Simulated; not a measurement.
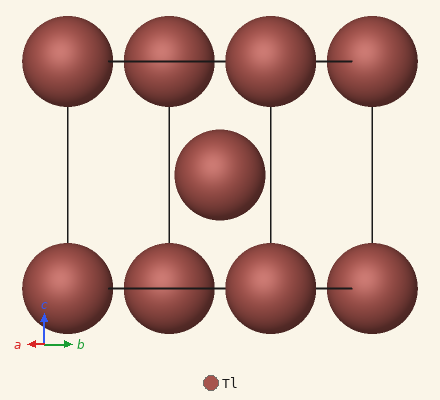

The structure, seen along [210]; the drawing may span several cells.

Given this structure, coordinates from a relaxation with DFT, r2SCAN, plane waves (500 eV) with PAW, scalar-relativistic; the starting structure was generated, so it need not be a known form of this composition, written in its standard cell:

```yaml
crystal:
  lattice:
    - [3.91913, 0.00000, 0.00000]
    - [0.00000, 3.91913, 0.00000]
    - [0.00000, 0.00000, 3.91913]
  atoms:
    - { symbol: Tl, position: [0.00000, 0.00000, 0.00000] }
    - { symbol: Tl, position: [0.50000, 0.50000, 0.50000] }
```

**Predict the [210] zone-axis pattern (200 kV, kinematic, B = 0.5 Å²).**

The spots form a centred rectangular net whose two shortest vectors correspond to d = 1.96 Å and 1.60 Å, 65.9° apart. They are 0 0 2 and 1 -2 1. The pattern has symmetry 2mm. The lattice centring (I) removes all reflections that break h + k + l = 2n.

Strongest reflections with d > 0.80 Å, one of each family (|F|² from tabulated Gaussian fits of the electron scattering factors, times a small damping for the curvature of the Ewald sphere):

```
   hkl  d (Å)  I (strongest = 100)
 0 0 2  1.960                  100
1 -2 1  1.600                   68
1 -2 3  1.047                   25
 0 0 4  0.980                   20
2 -4 0  0.876                   14
2 -4 2  0.800                   11
```

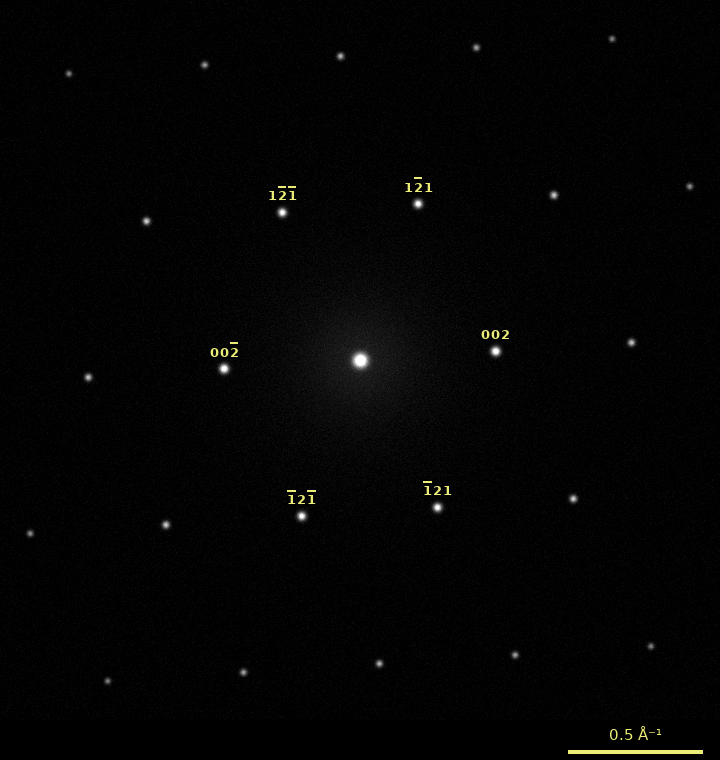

Calculated pattern, seen from the source side with [210] pointing towards the source.

The r2SCAN relaxation behind this needed 21 s of wall time on one thread of Intel Xeon Platinum 8259CL (Skylake/Cascade Lake). Launch command: `dft run input.yaml --threads 1 --pin off --max-ram 3584MiB --backend cpu --events-out ev --progress --plain --runs-dir out`. The host was shared with other jobs. The program was a development build.
